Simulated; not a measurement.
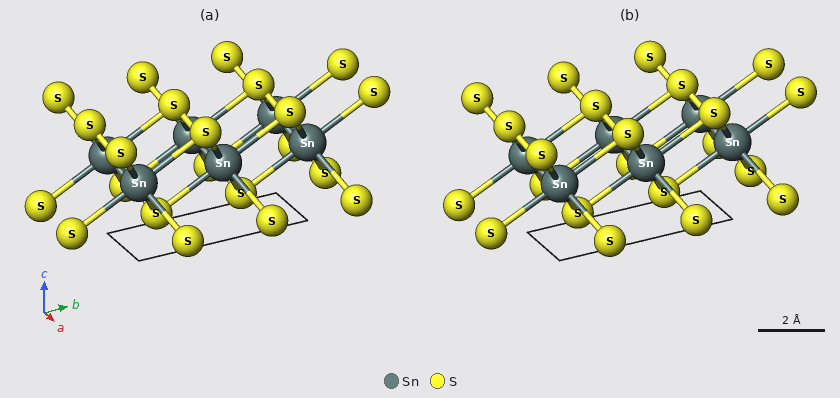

Left: a slab of composition SnS2 at its r2SCAN-relaxed geometry. Right: the same structure after one change, at the same scale. A ball-and-stick model of the 1 × 2 repeat of the cell, outlined in the plane, without the vacuum, seen slightly off an axis.

The calculation used DFT, r2SCAN, plane waves, PAW. Settings: plane-wave cutoff 500 eV; k-point mesh 12 × 12 × 1; occupations fixed; no spin polarisation.

### Which change leads from the left to the right?

The cell is strained by 0.0 % along the normal (+c) and +2.5 % across it (volume +5.1 %). The atoms were relaxed with r2SCAN under that strain, and this is a single point on that geometry.

### What does the change do?

The energy rises by 14.1 meV per atom. The forces stay under 0.01 eV/Å. Among the bonded contacts that change: S–Sn 2.574 → 2.601 Å. The space group stays P-3m1 (No. 164).

Run times: of two timed runs behind this (r2SCAN single point; inputs of 3 atoms), the shorter took 5.7 s of wall time and the longer 6.2 s, on 4 threads of Intel Xeon Platinum 8488C (Sapphire Rapids). The hosts were shared with other jobs. The program was a development build.
